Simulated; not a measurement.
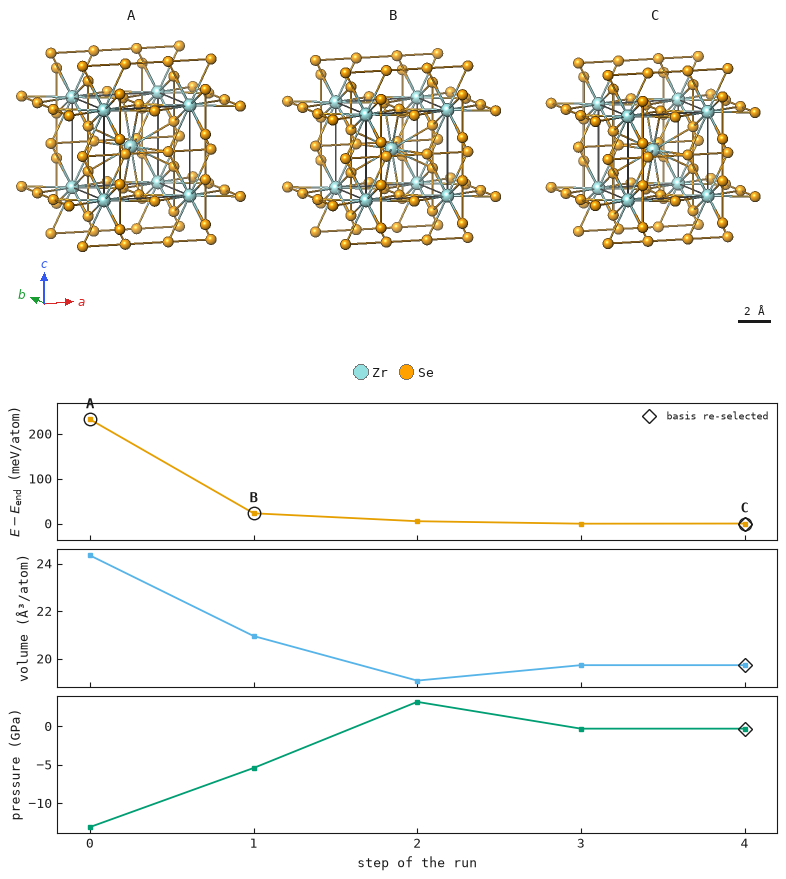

Frames of a relaxation of solid ZrSe3 (built on the A15_223 type) (coarse preliminary run), marked on the history of the run. A ball-and-stick model of the cell of the calculation, seen slightly off an axis.

Case: A15 type (Pm-3n, No. 223).

The calculation used DFT PBE, scalar-relativistic, plane waves, PAW.

Input file:
```yaml
crystal:
  lattice:
    - [5.7962269988, 0.0, 0.0]
    - [0.0, 5.7962269988, 0.0]
    - [0.0, 0.0, 5.7962269988]
  atoms:
    - { symbol: Zr, position: [0.0, 0.0, 0.0] }
    - { symbol: Zr, position: [0.5, 0.5, 0.5] }
    - { symbol: Se, position: [0.0, 0.5, 0.25] }
    - { symbol: Se, position: [0.0, 0.5, 0.75] }
    - { symbol: Se, position: [0.25, 0.0, 0.5] }
    - { symbol: Se, position: [0.75, 0.0, 0.5] }
    - { symbol: Se, position: [0.5, 0.75, 0.0] }
    - { symbol: Se, position: [0.5, 0.25, 0.0] }
basis:
  ecutwfc: 420
kpoints:
  mp_grid: { grid: [4, 4, 4] }
hamiltonian:
  xc: pbe
scf:
  occupations: { method: gaussian, width: 0.1 }
  lower_state_search: "off"
output:
  forces: true
  stress: true
  eigenvalues: true
relax:
  adjacent_minimum: "off"
  f_tol: 0.04
  max_steps: 70
  cell: { stress_tol: 0.4 }
```

Launched with:
```bash
dft run input.yaml --threads 1 --pin off --max-ram 2560MiB --backend cpu --events-out ev --progress --plain --runs-dir out
```

> What happens along the run?

After 3 accepted moves (4 points after the start) the energy has fallen by 232 meV per atom. All forces vanish by symmetry, so only the cell relaxes. The pressure goes from −13.11 to −0.32 GPa. At 1 point the geometry stayed and the basis and grid were re-selected for the new cell (energy shift of 0.3 meV per atom at most each time). No atom moves by more than 0.005 Å relative to the cell. The drawn cell changes as follows: a = b = c 5.796 → 5.404 Å (−6.8 %); the volume changes by −19.0 %. Near-neighbour distances that change, for instance: Zr1–Se3 3.240 → 3.021 Å, Se3–Se4 2.898 → 2.702 Å. The space group stays Pm-3n (No. 223). Energy changes below include the shifts from bases selected anew. From step 0 to 1: volume −13.9 %, energy −209 meV per atom. From step 1 to 4: volume −5.8 %, energy −22.8 meV per atom.

```
step  E − E(0), meV/atom  pressure, GPa  volume, Å³/atom                      note
   0                0.00         -13.11           24.341                          
   1             -209.34          -5.43           20.952                          
   2             -227.00           3.16           19.078                          
   3             -232.50          -0.32           19.727                          
   4             -232.17          -0.32           19.727  same geometry, new basis
```

Run time: the PBE cell relaxation behind this (8 atoms in its input) needed 28 s of wall time on one thread of Intel Xeon 6975P-C (Granite Rapids), with a peak memory of 0.54 GiB. The host was shared, so the time is rough. The program was a development build.
